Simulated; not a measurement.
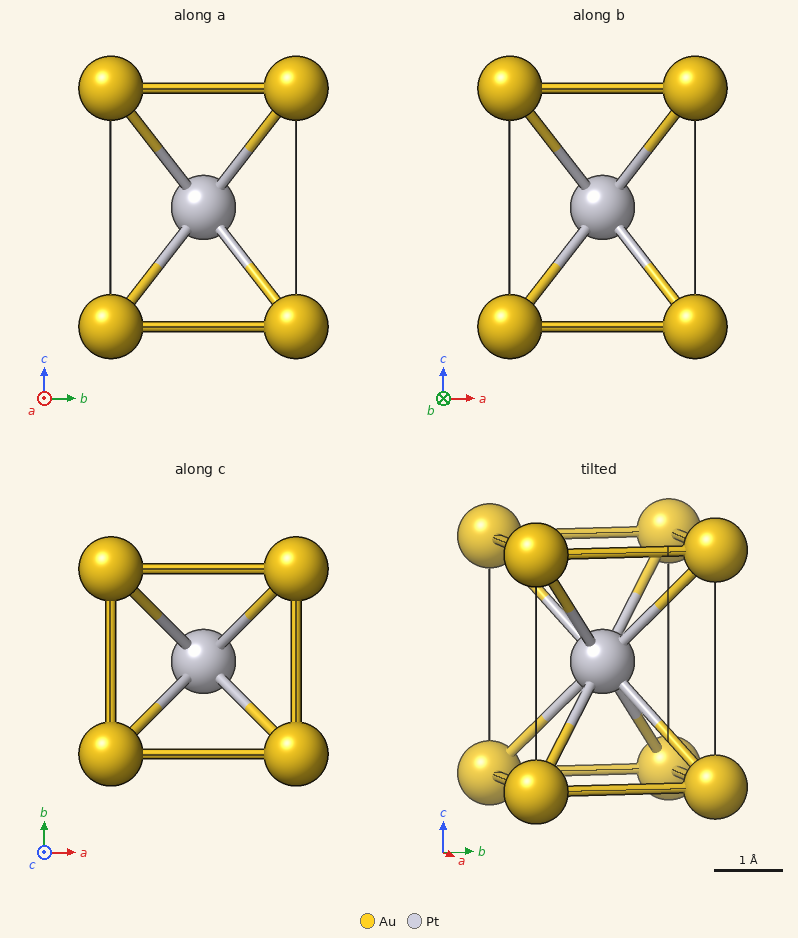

We look at a ball-and-stick model of the crystal along the a axis, along the b axis, along the c axis and slightly off an axis. The wireframe shows the conventional unit cell.

Lattice parameters: a = 2.758 Å, b = 2.758 Å, c = 3.550 Å, α = 90.00°, β = 90.00°, γ = 90.00°.

Record the structure as a table of Wyckoff sites.

Space group P4/mmm (No. 123).
```csv
atom,site,x,y,z
Au,1a,0.0000,0.0000,0.0000
Pt,1d,0.5000,0.5000,0.5000
```

Note that this is a generated cell, made by putting these elements into a known structure type (the compound may or may not exist in this form), and that it hasn't been relaxed. The program was used for an electronic-structure calculation on it.

At this level of theory the cell isn't at rest (compressed, at 74 GPa), so its distances can differ from those at equilibrium, the more so the softer the solid.

The run behind this (2 atoms in its input) took 17 s of wall time on one thread (processor not recorded). The program was a development build.
